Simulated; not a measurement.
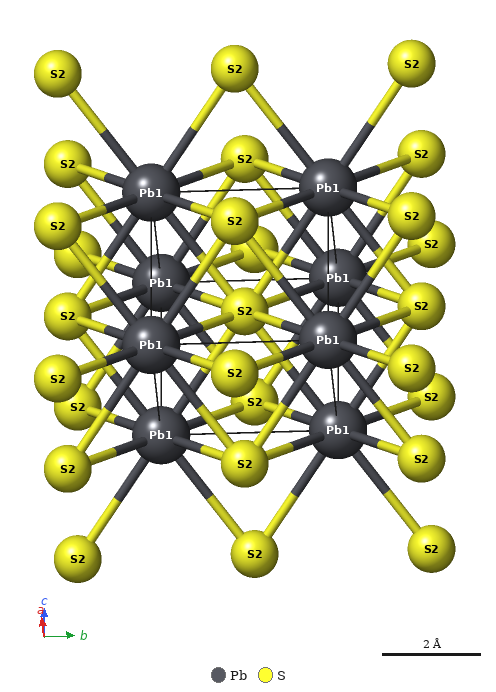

This is a crystal of PbS (a generated structure, set up in Pm-3m). A ball-and-stick model of the cell of the calculation, seen from a free direction.

Theory: DFT, PBE, PAW with the program's default frozen-core files, scalar-relativistic. Settings: plane-wave cutoff 420 eV; k-point mesh 11 × 11 × 11; occupations fermi dirac; smearing width 0.08 eV; no spin polarisation.

Change: The cell is strained by 0.0 % along c and +4.0 % across it (volume +8.2 %), the atoms keeping their fractional coordinates. No relaxation follows.

What does the calculation give for the changed structure?

Answer. Near-neighbour distances before and after: Pb–S 3.163 → 3.248 Å. The space group (tolerance 0.01 Å) goes from Pm-3m (No. 221) to P4/mmm (No. 123). Energy change: +30.6 meV per atom. Pressure: 0.0 GPa before, −3.7 GPa after. The principal stresses (compression positive) are −1.7 GPa along c and −4.7 GPa across it. All forces vanish by symmetry.

The changed structure in the same view:

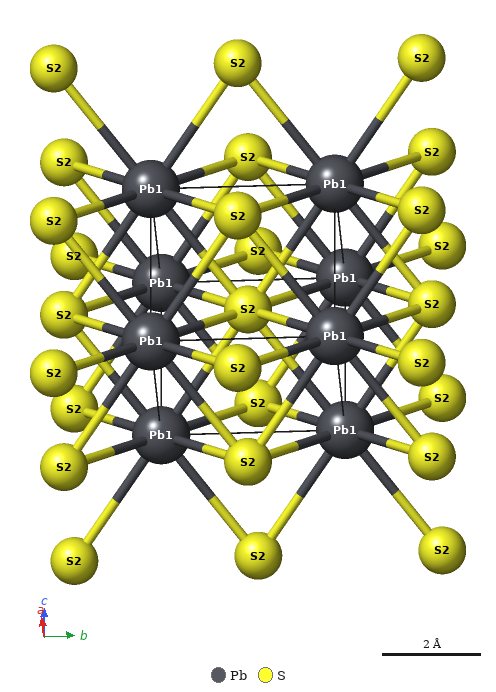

Timing: of two timed runs behind this (inputs of 2 atoms), the shorter took 12 s of wall time and the longer 24 s, on one thread (processor not recorded). The program was a development build.
